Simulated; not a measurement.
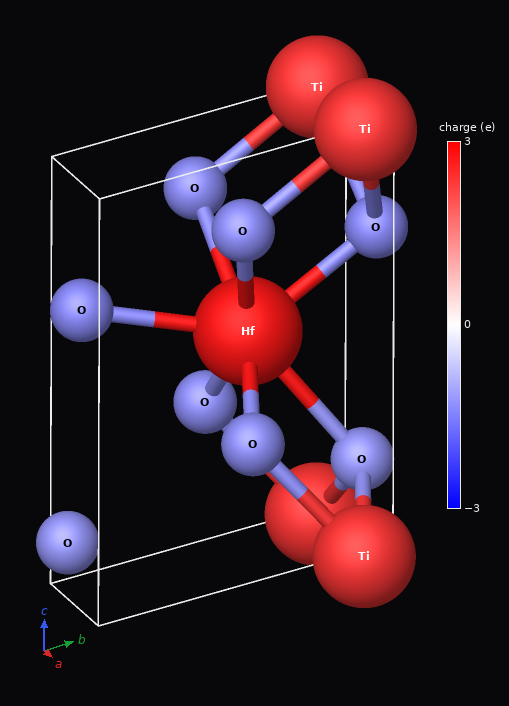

A ball-and-stick rendering, viewed slightly off an axis. The parallelepiped is the simulation cell. The atoms of this HfTiO₄ cell are coloured by their Bader charge.

All computed values are from the program, DFT r2SCAN, scalar-relativistic, plane waves, PAW. Settings: 500 eV cutoff, the zone sampled with 8×6×6 points, Gaussian smearing of 0.02 eV, no spin polarisation.

What charges do the elements carry?

Most positive: Hf; most negative: O. Charges: about Hf +2.7 e; Ti +2.3 e; O -1.3 to -1.2 e.

Origin of the cell: a structure type filled with these elements by a generator (whether the compound takes this form wasn't checked). Earlier steps of the study may have refined or changed the cell and positions. The program was used for an electronic-structure calculation on it.

At this level of theory the cell isn't at rest (stretched, at -6 GPa), so its distances can differ from those at equilibrium, the more so the softer the solid.

The r2SCAN single point behind this (6 atoms in its input) needed 3.4 min of wall time on one thread of Intel Xeon 6975P-C (Granite Rapids), with a peak memory of 1.3 GiB. The host was shared, so the time is rough. The program was a development build.
